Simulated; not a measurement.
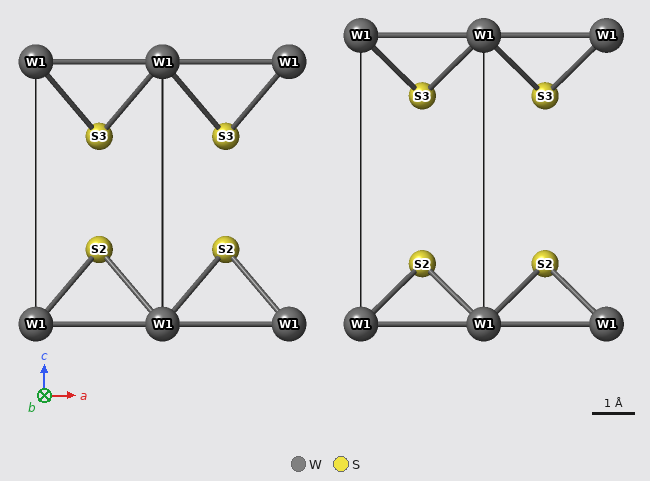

Two geometries of solid WS2 (a generated structure, set up in P4/mmm) (coarse preliminary run), drawn at one scale. One is the start of a relaxation, the other its converged end. Style: ball-and-stick. Shown: the cell of the calculation, repeated 2 × 1 × 1 with one cell outlined, along the b axis.

The calculation used an electronic-structure code, DFT PBE, scalar-relativistic, plane waves, PAW. Settings: plane-wave cutoff 420 eV; k-point mesh 6 × 6 × 4; occupations gaussian; smearing width 0.1 eV; no spin polarisation; cell and atoms relaxed; force threshold 0.04 eV/Å; at most 70 steps.

> Which of the two is the end point?

The right one is the relaxed one. After 7 accepted moves (8 points after the start) the energy has fallen by 678 meV per atom. Largest force component: 4.3 eV/Å at the start, 0.0088 eV/Å at the end. The pressure goes from −18.34 to 0.21 GPa. The SCF was repeated once at an unchanged geometry on a basis and grid sized afresh for the cell, which shifted the energy by 0.3 meV per atom at most. The largest moves relative to the cell, 0.52 Å, are those of S2 and S3. S3 goes along +c. W stays in place. Cell: a = b 3.051 → 2.960 Å (−3.0 %), c 6.324 → 6.958 Å (+10.0 %). Volume +3.6 %. Near-neighbour distances that change, for instance: S2–S3 2.728 → 4.046 Å, S2–S3 (another image) 3.596 → 2.912 Å, W1–S2 2.808 → 2.549 Å, W1–W1 3.051 → 2.960 Å. Among the angles between lasting bonds that change: W1–S3–W1 100.4° → 110.4°, W1–S3–W1 65.8° → 71.0°. The space group stays P4/mmm (No. 123). The run took 20 s on 1 thread of Arm Neoverse V1 (shared host), peak memory 0.34 GiB.
